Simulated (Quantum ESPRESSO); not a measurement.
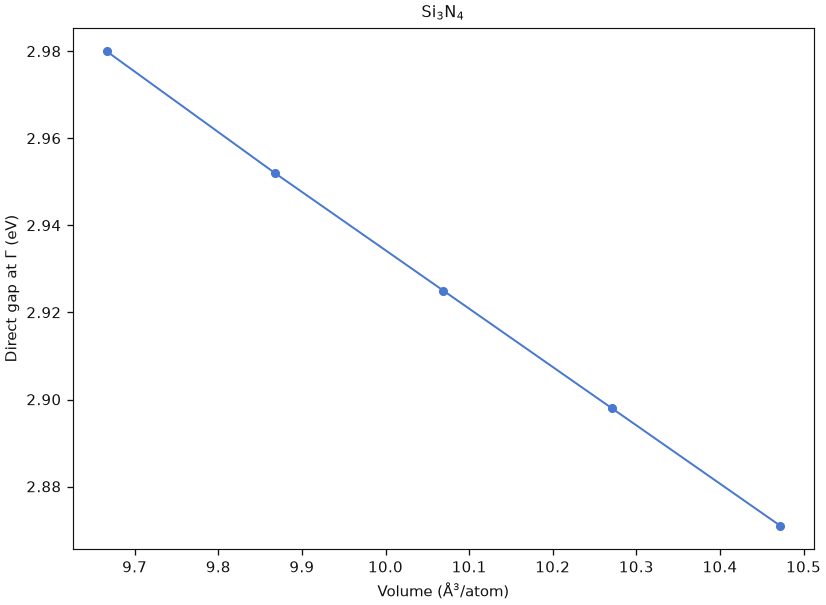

Direct gap at Γ.

System: Si3N4, space group P-43m, 7 atoms in the cell. The cell is scaled at fixed shape and fractional positions. Level of theory: PBE, SSSP 1.3 efficiency PBE, no spin polarisation, no spin-orbit coupling, 7×7×7 k mesh, 816 eV cutoff, Fermi-Dirac smearing of 0.05 eV; code Quantum ESPRESSO 7.5.

How does this gap move from 9.67 Å³/atom to 10.47 Å³/atom?

Γ falls by 0.11 eV.

What is the deformation potential dE/d ln V?

A straight line against ln V has a slope of −1.4 eV at Γ.

The values:
| volume | Γ (eV) | pressure (GPa) |
| --- | --- | --- |
| 9.67 Å³/atom | 2.98 | 10.6 |
| 9.87 Å³/atom | 2.95 | 5.0 |
| 10.07 Å³/atom | 2.92 | −0.1 |
| 10.27 Å³/atom | 2.90 | −4.6 |
| 10.47 Å³/atom | 2.87 | −8.8 |

The smallest gap over all k points computed is 2.79, 2.77, 2.74, 2.72 and 2.69 eV in turn; it lies up to 0.19 eV under the lowest value plotted. LDA, GGA and most meta-GGA functionals understate gaps. The usual form of Si3N4 is hexagonal (α or β). A mesh with an odd division misses points of the zone boundary, where a smaller gap can lie.

Timing: 5 timed runs behind this (PBE single point; inputs of 7 atoms) took 53 to 70 s of wall time each (median 57 s), on one thread of Arm Neoverse V1. Launch command of the longest: `OMP_NUM_THREADS=1 pw.x -in pw.in > pw.out`. The hosts were shared with other jobs, which can slow a run.
